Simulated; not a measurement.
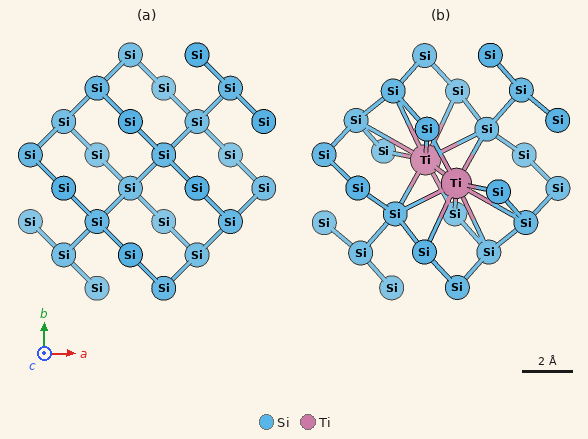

Left: perfect Si. Right: the same region with a pair of point defects, after relaxing the atoms in a supercell of 64 sites. The picture is a ball-and-stick view of the atoms within 6.0 Å of one point, in a slice 5.0 Å thick across the line of sight, seen along the c axis.

Theory: DFT, PBEsol, PAW, plane waves. Set-up: plane-wave cutoff 420 eV; k-point mesh 1 × 1 × 1; mesh shifted by (0.25, 0.25, 0.25); collinear spin. Fermi-Dirac smearing of 0.01 eV. The axes drawn are those of the host's conventional cell.

### What kind of defect was made?

Two silicon atoms are replaced by titanium, the two sites 2.4 Å apart.

The charge state of the cell is 0.

### How does the lattice respond?

One site: in the host the Si atom has 4 Si at 2.35 Å; the Ti atom ends with 1 Ti at 2.02 Å. The other site: in the host the Si atom has 4 Si at 2.35 Å; the Ti atom ends with 1 Ti at 2.02 Å. Of the host's atoms, a silicon atom moves furthest from its site, by 0.45 Å. The Ti atom itself moves about 1.16 Å from where it was put, the exact value depending on how a shift of the host is counted. The Ti atom itself moves about 1.16 Å from where it was put, the exact value depending on how a shift of the host is counted. The cell ends without a net magnetic moment.

The PBEsol relaxation behind this (64 atoms in its input) needed 38 s of wall time on one NVIDIA GB300 GPU, with 8 threads of Arm Neoverse V2. Command: `dft run in.yaml --threads 8 --pin off --max-ram 118750MiB --runs-dir r --events-out ev --progress --plain --backend cuda --devices 0,`. The machine was shared, and the program was a development build.
